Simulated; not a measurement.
The calculation's input:

```
crystal:
  lattice:
    - [0.0, 2.842945788, 2.842945788]
    - [2.842945788, 0.0, 2.842945788]
    - [2.842945788, 2.842945788, 0.0]
  atoms:
    - { symbol: Cd, position: [0.0, 0.0, 0.0] }
    - { symbol: Se, position: [0.5, 0.5, 0.5] }
kpoints:
  mp_grid: { grid: [6, 6, 6] }
  band_path:
    path:
      - [0.0, 0.0, 0.0]
      - [0.5, 0.0, 0.5]
      - [0.625, 0.25, 0.625]
      - [0.375, 0.375, 0.75]
      - [0.5, 0.5, 0.5]
      - [0.5, 0.25, 0.75]
      - [0.1875, 0.1875, 0.375]
    npoints: 1
hamiltonian:
  xc: pbe0
scf:
  occupations: { method: fixed }
  n_extra_bands: 4
output:
  forces: true
  stress: true
  eigenvalues: true
  write_density: true
  write_potential: true
  elf: true
  volumetric_format: npy
```

Command:

```sh
dft run input.yaml --threads 2 --pin off --max-ram 2211MiB --backend cpu --events-out ev --progress --plain --runs-dir out
```

Below, planes, directions and counts refer to the conventional cell (a = 5.69 Å, b = 5.69 Å, c = 5.69 Å, α = 90.00°, β = 90.00°, γ = 90.00°).

Space group Fm-3m; started from the rocksalt prototype, which need not be the ambient phase.

Theory: DFT, PBE0, plane waves, PAW.

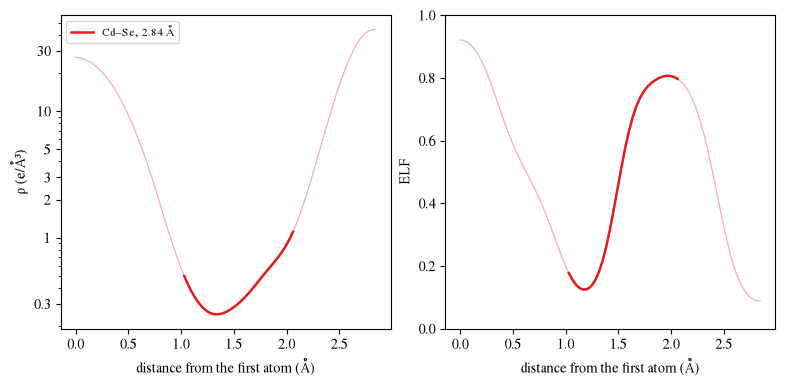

CdSe. Valence pseudo-density and ELF along straight lines between neighbouring atoms. Thin, pale parts lie inside the atomic spheres.

The density is the valence pseudo-density of a PAW calculation; it isn't the true density close to the nuclei.

Q: What can be read from the curves?

A: Cd–Se (2.84 Å): the density is about 0.26 e/Å³ at the midpoint; the ELF is about 0.30 at the midpoint and 0.10 at its lowest between the atoms.

Run time: the PBE0 single point behind this (2 atoms in its input) took 72 s on 2 threads of Arm Neoverse V1. The host was shared, and the program was a development build.
